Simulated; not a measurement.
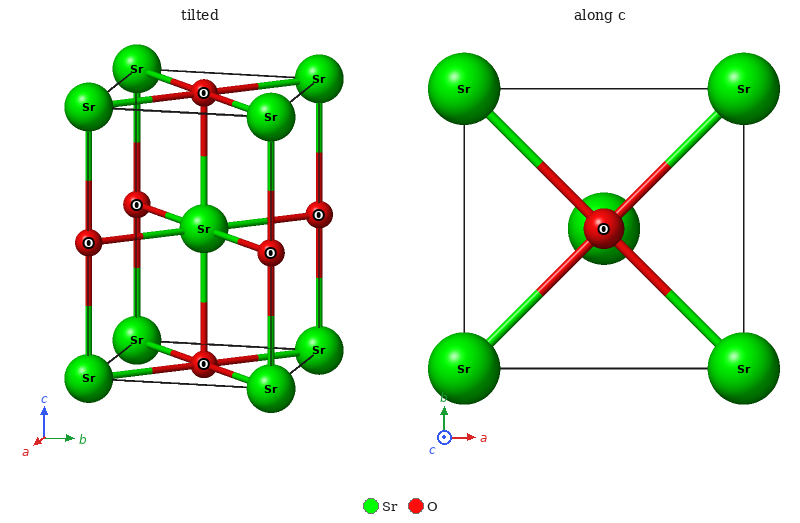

Structure drawing (ball-and-stick), viewed slightly off an axis and along the c axis. The edges of the conventional unit cell are marked.

SrO, space group I4/mmm (No. 139), a = 3.649 Å, b = 3.649 Å, c = 5.372 Å, α = 90.00°, β = 90.00°, γ = 90.00°. The cell started as a structure type filled with these elements by a generator (whether the compound takes this form wasn't checked). The cell was then strained or its atoms displaced on purpose. It went into a calculation with the program.

This one geometry was computed with an electronic-structure code (DFT, plane waves, PAW) at three levels of theory: PBE, HSE06 and r2SCAN. It was relaxed with r2SCAN and then strained.

Which level gives the highest pressure at this volume, and what does that say about its equilibrium volume?

Highest: PBE (-1.3 GPa), which points to the largest equilibrium volume. Lowest, with the smallest volume: HSE06 (-3.4 GPa) and r2SCAN (-3.2 GPa). Levels within 0.5 GPa of each other can't be told apart.

How does the band gap change with the level of theory?

PBE: a gap of 3.26 eV, indirect; r2SCAN: a gap of 3.73 eV, indirect; HSE06: a gap of 4.73 eV, indirect.

Collect the results in a table.

| level | cutoff (eV) | k-mesh of the run's cell | gap (eV) | pressure (GPa) |
| --- | --- | --- | --- | --- |
| PBE | 420 | 8×8×8 | 3.26 | -1.3 |
| HSE06 | 420 | 6×6×6 | 4.73 | -3.4 |
| r2SCAN | 500 | 8×8×8 | 3.73 | -3.2 |

Gaps are taken on the k-mesh, the band path or extra points of each run.

Wall time of the runs with 2 atoms in the input: PBE single point, 0.86 s; r2SCAN single point, 1.9 s; HSE06 single point, 16 s. They ran on 4 threads (processor not recorded). The times give a sense of scale, and aren't a controlled comparison. The program was a development build.
